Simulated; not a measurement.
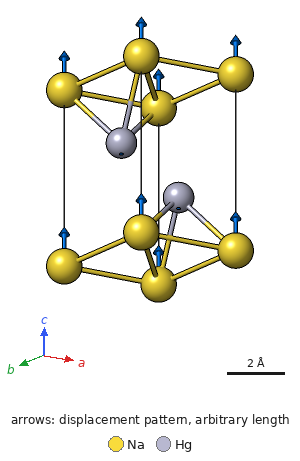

One vibrational mode of a crystal of NaHg2 (a generated structure) at the zone centre. Displacements are drawn as blue arrows; their common scale and sign are arbitrary. The picture is a ball-and-stick view of the cell of the calculation, seen from a free direction.

Theory: DFT PBE, scalar-relativistic, plane waves, PAW. (plane-wave cutoff 420 eV; k-point mesh 18 × 18 × 6; occupations fermi dirac; smearing width 0.15 eV; no spin polarisation)

The frequencies depend somewhat on the k-mesh and the smearing.

> Give the symmetry, activity and frequency of this mode.

This is the A₂u mode at 151 cm⁻¹, the highest optical level, infrared-active by symmetry. The Na sublattice moves against the Hg sublattice, along c; the kinetic energy is shared as Na 95 %, Hg 5 %. In this calculation the crystal has no gap, so free carriers would screen its infrared response.

The PBE phonon run behind this took 28 min of wall time on one thread of Arm Neoverse V2, with a peak memory of 2.2 GiB. The host was shared, so the time is rough. The program was a development build.
